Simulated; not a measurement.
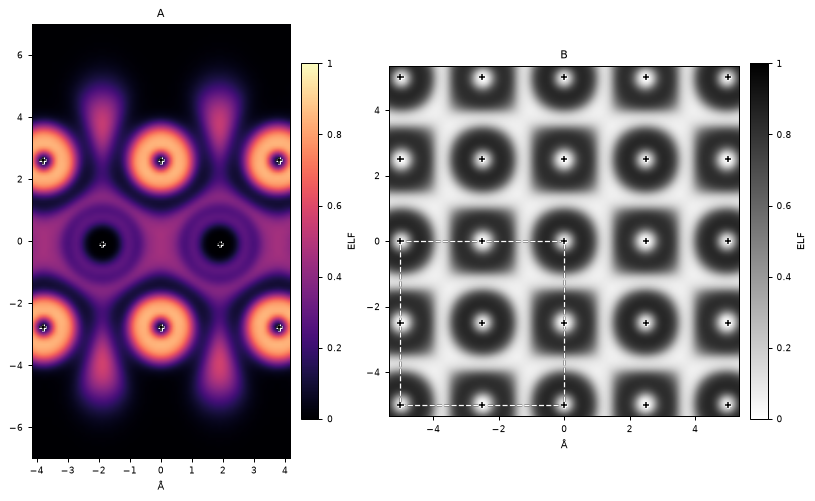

The electron localisation function of 2 systems, each on a plane through atoms (crosses mark nuclei in the plane).

The calculation used DFT PBE+U, scalar-relativistic, plane waves, PAW.

System 1: GdIn (slab), the (010) plane of the calculation cell, a cut from vacuum to vacuum. Built by placing these elements on a known structure type; Hubbard U of 6 eV on Gd f only; spin-polarised.

```yaml
crystal:
  lattice:
    - [3.81144, 0.00000, 0.00000]
    - [0.00000, 5.39020, 0.00000]
    - [0.00000, 0.00000, 22.39020]
  atoms:
    - { symbol: Gd, position: [0.00000, 0.50000, 0.37963] }
    - { symbol: In, position: [0.50000, 0.00000, 0.37963] }
    - { symbol: Gd, position: [0.00000, 0.00000, 0.50258] }
    - { symbol: In, position: [0.50000, 0.50000, 0.49990] }
    - { symbol: Gd, position: [0.00000, 0.50000, 0.61984] }
    - { symbol: In, position: [0.50000, 0.00000, 0.62806] }
```

System 2: GdN, the (010) plane of the conventional cell. Space group Fm-3m; a generated structure, not necessarily the stable one; built by placing these elements on a known structure type; Hubbard U of 6 eV on Gd f only; spin-polarised.

```xyz
8
Lattice="5.0020 0.0000 0.0000 0.0000 5.0020 0.0000 0.0000 0.0000 5.0020" Properties=species:S:1:pos:R:3 pbc="T T T"
Gd    2.5010    0.0000    0.0000
Gd    0.0000    2.5010    0.0000
Gd    0.0000    0.0000    2.5010
Gd    2.5010    2.5010    2.5010
N     0.0000    0.0000    0.0000
N     2.5010    2.5010    0.0000
N     2.5010    0.0000    2.5010
N     0.0000    2.5010    2.5010
```

**Match each panel to its system.**

Panel A is system 1, GdIn: the plane holds Gd and In. Gd–In (3.29 Å): the ELF is about 0.25 at the midpoint and 0.10 at its lowest between the atoms: no localised pair shows between them. Panel B is system 2, GdN: the plane holds Gd and N. Gd–N (2.50 Å): the ELF peaks at about 0.80 in the valence shell of N, 0.7 Å from its nucleus, and drops to about 0.15 between the two atoms: no shared electron pair shows on this line.

Wall time of the runs: PBE+U cell relaxation (2 atoms), 9.6 s on 4 threads of Arm Neoverse V1; PBE+U relaxation (6 atoms), 2 min on 4 threads of AMD EPYC 7R13 (Zen 3). Launch command: `dft run input.yaml --threads 4 --pin off --max-ram 10240MiB --backend cpu --events-out ev --progress --plain --runs-dir out`. Each time covers all that its run computed. The hosts were shared, so the times are rough. The program was a development build.
